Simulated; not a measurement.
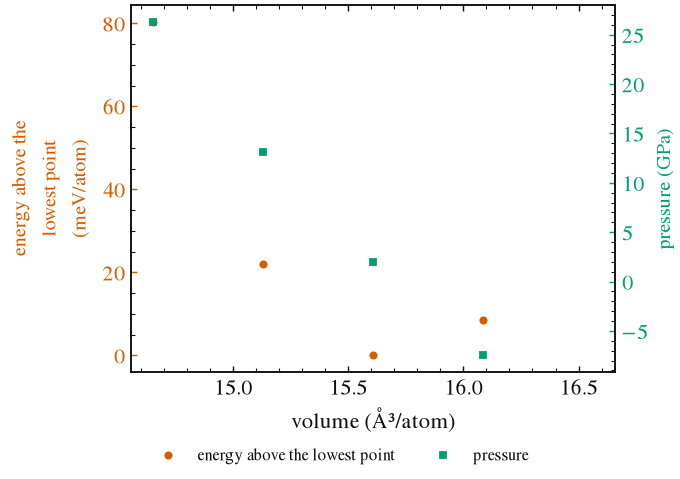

The figure shows the energy above the lowest point and pressure against volume for W, space group Im-3m (No. 229) (one of a set of cubic test structures, which need not be the stable phase).

How it was computed, with a development build: equation of state of a cubic crystal from periodic Kohn-Sham density functional theory without spin, third-order Birch-Murnaghan fit to the free energies; pressure corrected for the finite basis. Level: HSE06.

structure type bcc; atoms in cell 1; space group number 229; lattice centring body-centred primitive; k mesh 6×6×6; occupation method Fermi–Dirac; occupation width 0.1 eV; wave cutoff 700 eV; datasets hard PAW; density tolerance 1e-10 eV; bands 18; density cutoff ratio 4; search for lower states default; exchange singularity regularized.

The point at volume 16.56 Å³/atom is left out of the plot. What does the calculation give there?

| volume (Å³/atom) | energy above the lowest point (meV/atom) | pressure (GPa) |
| --- | --- | --- |
| 16.56 | 43.2 | −15.5 |

Limits of the calculation: coarse k-mesh, values are not converged in k; pseudopotentials made with PBE, not this functional.
